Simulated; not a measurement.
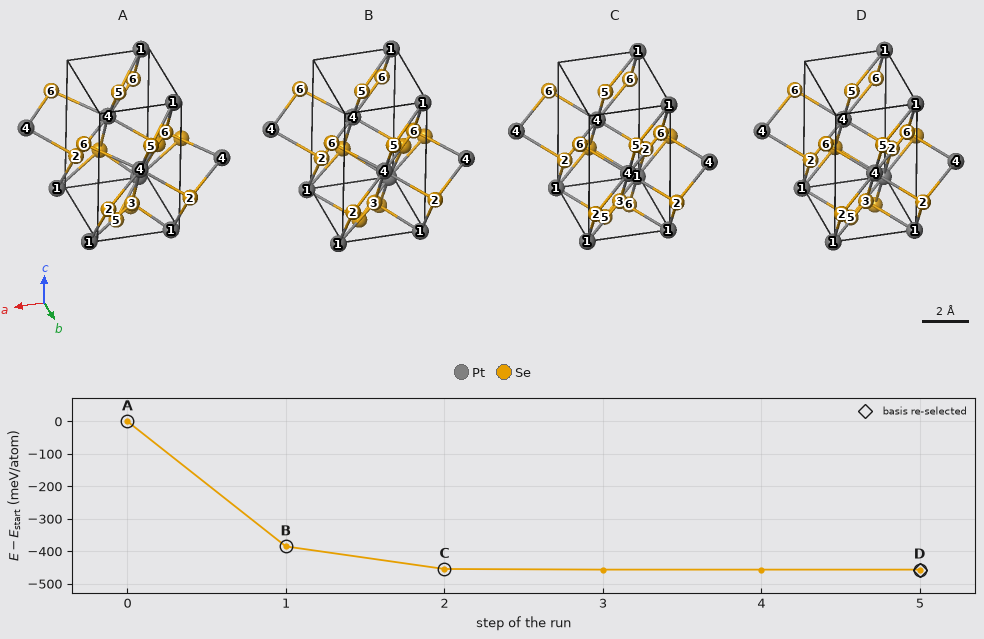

Frames of a relaxation of solid PtSe$_{2}$ (built on the 1T (CdI2) bulk type), marked on the history of the run. The picture is a ball-and-stick view of the cell of the calculation, reduced to other axes, seen from a free direction. Lengths and directions refer to the drawn axes.

Case: shaken.

These are results of DFT, PBEsol, plane waves, PAW, not measurements. (plane-wave cutoff 420 eV; k-point mesh 6 × 6 × 4; occupations fermi dirac; smearing width 0.05 eV; no spin polarisation; cell and atoms relaxed; force threshold 0.01 eV/Å; at most 120 steps)

Question: Describe the path.

Answer: The largest move relative to the cell is that of Pt1, 0.31 Å roughly along −a. Largest moves by element: Pt 0.31 Å, Se 0.27 Å. The drawn cell changes as follows: a 3.767 → 3.761 Å (−0.2 %), b 4.838 → 4.869 Å (+0.6 %), c 6.552 → 6.509 Å (−0.7 %), β 91.0° → 90.0°, γ 91.5° → 90.0°; the volume changes by −0.1 %. Near-neighbour distances that change, for instance: Pt1–Se5 2.983 → 2.514 Å, Se5–Se6 3.796 → 3.340 Å, Pt1–Se3 2.094 → 2.514 Å, Se2–Se3 2.945 → 3.340 Å. Among the angles between lasting bonds that change: Se3–Pt1–Se5 160.1° → 180.0°, Se2–Pt1–Se3 68.9° → 83.2°, Se2–Pt1–Se6 165.7° → 180.0°. The space group (tolerance 0.01 Å) goes from P1 (No. 1) to P-3m1 (No. 164). After 4 accepted moves (5 points after the start) the energy has fallen by 456 meV per atom. The largest force component goes from 7.4 to 0.0035 eV/Å. Pressure: 13.04 GPa at the start and 0.00 GPa at the end. At 1 point the geometry stayed and the basis and grid were re-selected for the new cell (energy shift of less than 0.05 meV per atom at most each time). The run took 44 s on 2 threads of AMD EPYC 9R45 96-Core Processor (Zen 5) (shared host), peak memory 0.7 GiB. From step 0 to 1: Pt1 moves most (0.19 Å), volume +1.7 %, energy −385 meV per atom. From step 1 to 2: Se2 moves most (0.17 Å), volume −3.2 %, energy −69.4 meV per atom. From step 2 to 5: Se6 moves most (0.02 Å), volume +1.4 %, energy −2.0 meV per atom.

Limits of the set-up: layers or molecules are held without a dispersion correction, so any spacing between them is unreliable.
